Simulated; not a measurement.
**Two runs on LaOs₂**

System: LaOs₂ (Fd-3m, 24 atoms in the cell).
Method of run 1: DFT, PBEsol, dispersion d4, plane waves, PAW, no spin polarisation.

The structure was built on a prototype by a generator; it need not be a known phase. Text and figures count atoms from 1; the logs count them from 0 in places.

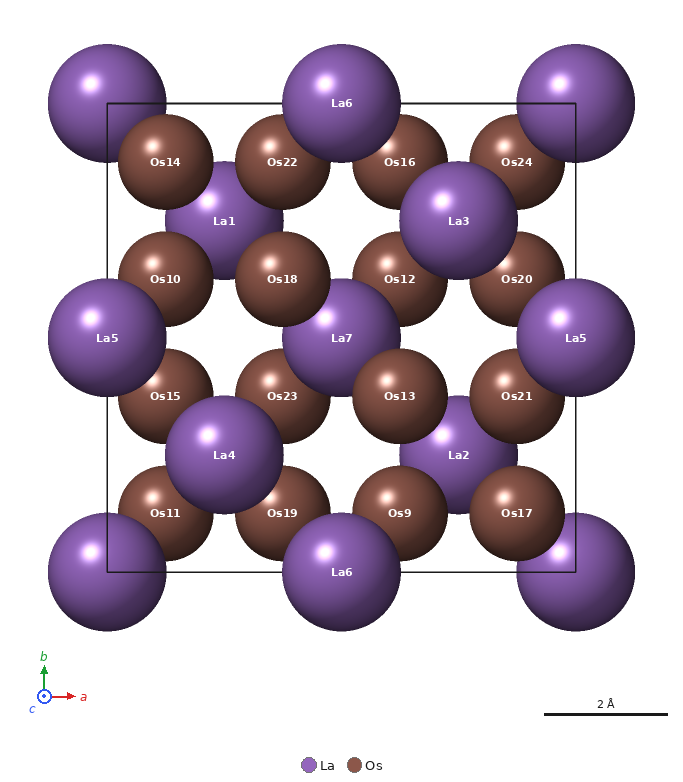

Figure 1. The structure as given in the input (spheres-only view of the cell of the calculation, set on other vectors, along the c axis; atoms are numbered from 1 in the order of the input). An atom can appear more than once, as a periodic image.

Input file, run 1:
```yaml
crystal:
  lattice:
    - [0.0, 0.0, -7.6599361667]
    - [0.0, 7.6599361667, 0.0]
    - [7.6599361667, 0.0, 0.0]
  atoms:
    - { symbol: La, position: [0.75, 0.75, 0.25] }
    - { symbol: La, position: [0.75, 0.25, 0.75] }
    - { symbol: La, position: [0.25, 0.75, 0.75] }
    - { symbol: La, position: [0.25, 0.25, 0.25] }
    - { symbol: La, position: [0.0, 0.5, 0.0] }
    - { symbol: La, position: [0.0, 0.0, 0.5] }
    - { symbol: La, position: [0.5, 0.5, 0.5] }
    - { symbol: La, position: [0.5, 0.0, 0.0] }
    - { symbol: Os, position: [0.375, 0.125, 0.625] }
    - { symbol: Os, position: [0.375, 0.625, 0.125] }
    - { symbol: Os, position: [0.875, 0.125, 0.125] }
    - { symbol: Os, position: [0.875, 0.625, 0.625] }
    - { symbol: Os, position: [0.125, 0.375, 0.625] }
    - { symbol: Os, position: [0.125, 0.875, 0.125] }
    - { symbol: Os, position: [0.625, 0.375, 0.125] }
    - { symbol: Os, position: [0.625, 0.875, 0.625] }
    - { symbol: Os, position: [0.125, 0.125, 0.875] }
    - { symbol: Os, position: [0.125, 0.625, 0.375] }
    - { symbol: Os, position: [0.625, 0.125, 0.375] }
    - { symbol: Os, position: [0.625, 0.625, 0.875] }
    - { symbol: Os, position: [0.375, 0.375, 0.875] }
    - { symbol: Os, position: [0.375, 0.875, 0.375] }
    - { symbol: Os, position: [0.875, 0.375, 0.375] }
    - { symbol: Os, position: [0.875, 0.875, 0.875] }
basis:
  ecutwfc: 420
  xc_grid: 2
kpoints:
  mp_grid: { grid: [3, 3, 3], shift: [0.5, 0.5, 0.5] }
hamiltonian:
  xc: pbesol
  dispersion: d4
scf:
  occupations: { method: gaussian, width: 0.05 }
  mixing: { preconditioner: none }
output:
  forces: true
  eigenvalues: true
  stress: true
```

Launched with:
```bash
dft run input.yaml --threads 8 --pin off --max-ram 14336MiB --backend cpu --events-out ev --progress --plain --runs-dir out
```

Hardware: 8 threads of Arm Neoverse V2, 24 GiB of memory available, shared host.

Output, shortened to warnings, some set-up lines, iterations and results (run 1):
```
Basis set: ecut = 420 eV, 8733 PW (Γ), exchange–correlation on 108×108×108 points (8 copies of the dense FFT grid, shifted against one another)
Symmetry: 192 space group operations
k-points: 4 of 27
Initial density: superposition of atomic densities (neutral atoms: chi_scale 0, normalization atom), corrected by the library's trained network
[...]
SCF iter   1: F=—  HF=-229314.731663 eV  |F-HF|=—  |Δ(HF+E_count)|=         —  Δρ=4.25e-3  dr2=2.54e-2  ethr=1.77e-3  ⟨swp⟩=6.5  Hψ=3351  notcnv=0  defer=31
SCF iter   2: F=—  HF=-229314.733983 eV  |F-HF|=—  |Δ(HF+E_count)|=   2.32e-3  Δρ=1.81e-3  dr2=4.05e-3  ethr=7.38e-6  ⟨swp⟩=3.0  Hψ=1804  notcnv=0  defer=52
SCF iter   3: F=—  HF=-229314.734362 eV  |F-HF|=—  |Δ(HF+E_count)|=   3.79e-4  Δρ=2.84e-4  dr2=1.76e-4  ethr=1.18e-6  ⟨swp⟩=2.2  Hψ=903  notcnv=0  defer=28
SCF iter   4: F=—  HF=-229314.734443 eV  |F-HF|=—  |Δ(HF+E_count)|=   8.08e-5  Δρ=1.99e-4  dr2=4.88e-4  ethr=5.12e-8  ⟨swp⟩=2.5  Hψ=1499  notcnv=0  defer=28
SCF iter   5: F=—  HF=-229314.734354 eV  |F-HF|=—  |Δ(HF+E_count)|=   8.88e-5  Δρ=6.24e-5  dr2=3.77e-5  ethr=5.12e-8  ⟨swp⟩=2.0  Hψ=1054  notcnv=0  defer=28
SCF iter   6: F=—  HF=-229314.735336 eV  |F-HF|=—  |Δ(HF+E_count)|=   9.83e-4  Δρ=1.30e-5  dr2=6.64e-7  ethr=1.10e-8  ⟨swp⟩=2.0  Hψ=1086  notcnv=0  defer=28
SCF iter   7: F=-229314.735336 eV  HF=-229314.735336 eV  |F-HF|=6.69e-10  |Δ(HF+E_count)|=   4.02e-8  Δρ=1.16e-6  dr2=1.98e-9  ethr=2.91e-11  ⟨swp⟩=13.2  Hψ=3712  notcnv=0
SCF 1 converged in 7 iterations: F = -229314.735336 eV  dr2 = 1.98e-9
SCF converged after 7 iterations
Free energy (F): -229314.735336 eV
Harris-Foulkes:  -229314.735336 eV  (|F-HF|=6.69e-10)
Internal energy: -229314.691351 eV  (E = F + TS)
E sigma→0 (E₀):  -229314.713344 eV
Entropy (-TS):   -0.043986 eV (-1.833 meV/atom)
Fermi energy:    19.642299 eV
--- Per-component energies (eV) ---
  E_band       = -1959.913201
  E_kinetic    = 10570.424312
  E_local      = -21331.406623  (includes V_loc(G=0)·N_el)
  E_nonlocal   = 813.695546
  E_hartree    = 8817.026832
  E_xc         = -5357.537287
  E_vxc        = -5727.572075  (∫ρ·V_xc dr)
  E_paw        = -184714.851659  (= ΣΔE_a)
  E_vpaw       = -3919.110489  (= ΣTr[D̂ρ^β])
  E_aug_tail   = -0.001717  (compensation charges beyond the density's cutoff)
  E_ewald      = -38109.364221
  E_disp       = -7.999538  (pairwise vdW)
  E_core_change = 5.323004  (= ΣΔE_core)
  E_smearing   = -0.043986  (= −TS)
  E_closure    = 0.000000  (closes the sum)
  Σ components = -229314.735336   (vs F -229314.735336, Δ=0.00e0)
--- Forces (eV/Å), atoms counted from 1 ---
  atom   1  La     0.00000000    -0.00000000    -0.00000000
  atom   2  La     0.00000000     0.00000000     0.00000000
  atom   3  La     0.00000000    -0.00000000     0.00000000
  atom   4  La     0.00000000     0.00000000     0.00000000
  atom   5  La     0.00000000     0.00000000    -0.00000000
  atom   6  La     0.00000000    -0.00000000     0.00000000
  atom   7  La     0.00000000     0.00000000     0.00000000
  atom   8  La     0.00000000    -0.00000000     0.00000000
  atom   9  Os     0.00000000     0.00000000    -0.00000000
  atom  10  Os     0.00000000     0.00000000     0.00000000
  atom  11  Os     0.00000000     0.00000000     0.00000000
  atom  12  Os     0.00000000    -0.00000000     0.00000000
  atom  13  Os     0.00000000     0.00000000     0.00000000
  atom  14  Os     0.00000000     0.00000000    -0.00000000
  atom  15  Os     0.00000000     0.00000000     0.00000000
  atom  16  Os    -0.00000000    -0.00000000     0.00000000
  atom  17  Os     0.00000000    -0.00000000    -0.00000000
  atom  18  Os    -0.00000000     0.00000000     0.00000000
  atom  19  Os     0.00000000     0.00000000    -0.00000000
  atom  20  Os    -0.00000000    -0.00000000    -0.00000000
  atom  21  Os    -0.00000000     0.00000000    -0.00000000
  atom  22  Os     0.00000000    -0.00000000     0.00000000
  atom  23  Os     0.00000000     0.00000000     0.00000000
  atom  24  Os    -0.00000000     0.00000000    -0.00000000
  max |Σ_I F_I| component: 3.18e-17 eV/Å
--- Stress (GPa, compression-positive) ---
       -3.054718       0.000000      -0.000000
       -0.000000      -3.054718      -0.000000
       -0.000000      -0.000000      -3.054718
  P = ⅓ Tr σ = -3.0547 GPa (-30.547 kbar)
```

The input of run 2 differs as follows (lines with − go, lines with + come):
```diff
-  mp_grid: { grid: [3, 3, 3], shift: [0.5, 0.5, 0.5] }
+  mp_grid: { grid: [3, 3, 3], shift: [0.0, 0.0, 0.0] }
-  dispersion: d4
-  mixing: { preconditioner: none }
```

How does run 2 compare with run 1?

The total energies belong to different models, so their difference says nothing on which is more stable or more accurate. The pressure goes from −3.05 to −0.04 GPa. The SCF takes 8 iterations against 7.

Output, shortened to warnings, some set-up lines, iterations and results (run 2):
```
Basis set: ecut = 420 eV, 8733 PW (Γ), exchange–correlation on 108×108×108 points (8 copies of the dense FFT grid, shifted against one another)
Symmetry: 192 space group operations
k-points: 4 of 27
Initial density: superposition of atomic densities (neutral atoms: chi_scale 0, normalization atom), corrected by the library's trained network
[...]
SCF iter   1: F=—  HF=-229306.617676 eV  |F-HF|=—  |Δ(HF+E_count)|=         —  Δρ=4.09e-3  dr2=2.41e-2  ethr=1.77e-3  ⟨swp⟩=6.0  Hψ=3361  notcnv=0  defer=24
SCF iter   2: F=—  HF=-229306.617445 eV  |F-HF|=—  |Δ(HF+E_count)|=   2.31e-4  Δρ=2.29e-3  dr2=9.85e-3  ethr=7.01e-6  ⟨swp⟩=3.0  Hψ=1653  notcnv=0  defer=43
SCF iter   3: F=—  HF=-229306.616867 eV  |F-HF|=—  |Δ(HF+E_count)|=   5.78e-4  Δρ=3.80e-4  dr2=7.66e-4  ethr=2.86e-6  ⟨swp⟩=2.0  Hψ=1102  notcnv=0  defer=43
SCF iter   4: F=—  HF=-229306.616722 eV  |F-HF|=—  |Δ(HF+E_count)|=   1.45e-4  Δρ=1.76e-4  dr2=1.13e-4  ethr=2.23e-7  ⟨swp⟩=2.0  Hψ=1291  notcnv=0  defer=43
SCF iter   5: F=—  HF=-229306.616679 eV  |F-HF|=—  |Δ(HF+E_count)|=   4.26e-5  Δρ=6.38e-5  dr2=3.59e-5  ethr=3.29e-8  ⟨swp⟩=2.0  Hψ=1364  notcnv=0  defer=43
SCF iter   6: F=—  HF=-229306.617639 eV  |F-HF|=—  |Δ(HF+E_count)|=   9.59e-4  Δρ=2.45e-5  dr2=5.37e-6  ethr=1.04e-8  ⟨swp⟩=2.0  Hψ=1036  notcnv=0  defer=43
SCF iter   7: F=—  HF=-229306.617638 eV  |F-HF|=—  |Δ(HF+E_count)|=   8.27e-7  Δρ=4.85e-6  dr2=1.95e-7  ethr=1.56e-9  ⟨swp⟩=2.0  Hψ=1306  notcnv=0  defer=43
SCF iter   8: F=-229306.617638 eV  HF=-229306.617638 eV  |F-HF|=4.07e-10  |Δ(HF+E_count)|=   3.12e-8  Δρ=3.54e-7  dr2=7.67e-10  ethr=2.91e-11  ⟨swp⟩=13.2  Hψ=3875  notcnv=0
SCF 1 converged in 8 iterations: F = -229306.617638 eV  dr2 = 7.67e-10
SCF converged after 8 iterations
Free energy (F): -229306.617638 eV
Harris-Foulkes:  -229306.617638 eV  (|F-HF|=4.07e-10)
Internal energy: -229306.582530 eV  (E = F + TS)
E sigma→0 (E₀):  -229306.600084 eV
Entropy (-TS):   -0.035107 eV (-1.463 meV/atom)
Fermi energy:    19.643010 eV
--- Per-component energies (eV) ---
  E_band       = -1959.260466
  E_kinetic    = 10571.086197
  E_local      = -21332.882260  (includes V_loc(G=0)·N_el)
  E_nonlocal   = 814.413751
  E_hartree    = 8817.720818
  E_xc         = -5357.574539
  E_vxc        = -5727.609997  (∫ρ·V_xc dr)
  E_paw        = -184715.303564  (= ΣΔE_a)
  E_vpaw       = -3919.711677  (= ΣTr[D̂ρ^β])
  E_aug_tail   = -0.001717  (compensation charges beyond the density's cutoff)
  E_ewald      = -38109.364221
  E_core_change = 5.323004  (= ΣΔE_core)
  E_smearing   = -0.035107  (= −TS)
  E_closure    = -0.000000  (closes the sum)
  Σ components = -229306.617638   (vs F -229306.617638, Δ=0.00e0)
--- Forces (eV/Å), atoms counted from 1 ---
  atom   1  La     0.00000000     0.00000000    -0.00000000
  atom   2  La     0.00000000     0.00000000    -0.00000000
  atom   3  La     0.00000000     0.00000000     0.00000000
  atom   4  La    -0.00000000     0.00000000     0.00000000
  atom   5  La     0.00000000    -0.00000000    -0.00000000
  atom   6  La    -0.00000000    -0.00000000    -0.00000000
  atom   7  La    -0.00000000     0.00000000     0.00000000
  atom   8  La     0.00000000     0.00000000    -0.00000000
  atom   9  Os     0.00000000     0.00000000     0.00000000
  atom  10  Os    -0.00000000     0.00000000    -0.00000000
  atom  11  Os     0.00000000     0.00000000     0.00000000
  atom  12  Os     0.00000000     0.00000000    -0.00000000
  atom  13  Os    -0.00000000     0.00000000    -0.00000000
  atom  14  Os     0.00000000     0.00000000     0.00000000
  atom  15  Os     0.00000000     0.00000000     0.00000000
  atom  16  Os    -0.00000000     0.00000000     0.00000000
  atom  17  Os    -0.00000000     0.00000000     0.00000000
  atom  18  Os    -0.00000000     0.00000000    -0.00000000
  atom  19  Os    -0.00000000     0.00000000    -0.00000000
  atom  20  Os     0.00000000     0.00000000    -0.00000000
  atom  21  Os     0.00000000     0.00000000    -0.00000000
  atom  22  Os     0.00000000     0.00000000    -0.00000000
  atom  23  Os     0.00000000     0.00000000    -0.00000000
  atom  24  Os     0.00000000     0.00000000     0.00000000
  max |Σ_I F_I| component: 1.84e-18 eV/Å
--- Stress (GPa, compression-positive) ---
       -0.044782       0.000000      -0.000000
        0.000000      -0.044782      -0.000000
       -0.000000       0.000000      -0.044782
  P = ⅓ Tr σ = -0.0448 GPa (-0.448 kbar)
```

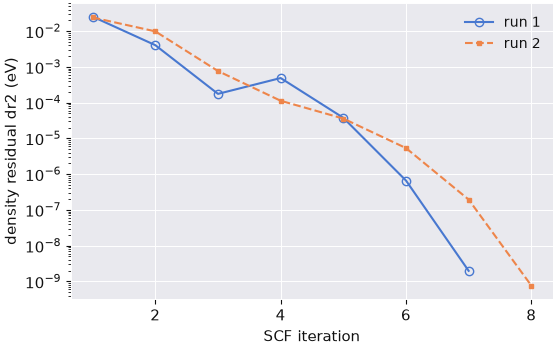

Figure 2. Convergence of the two runs: density residual dr2 against the SCF iteration. Run 1 takes 7 iterations in all, and run 2 takes 8.

The two runs side by side:

| quantity | run 1 | run 2 |
| --- | --- | --- |
| outcome | converged | converged |
| free energy per atom (eV) | −9554.7806 | −9554.4424 |
| energy per atom, smearing taken to zero (eV) | −9554.7797 | −9554.4417 |
| gap on the mesh (eV) | 0.00 | 0.00 |
| pressure (GPa) | −3.05 | −0.04 |
| largest force (eV/Å) | 0.000 | 0.000 |
| SCF iterations | 7 | 8 |
| irreducible k-points | 4 | 4 |
| plane waves at Γ | 8733 | 8733 |
| wall time (shared host) | 3.9 s | 4.3 s |

For both runs: Spin–orbit coupling is left out, which matters for Os.
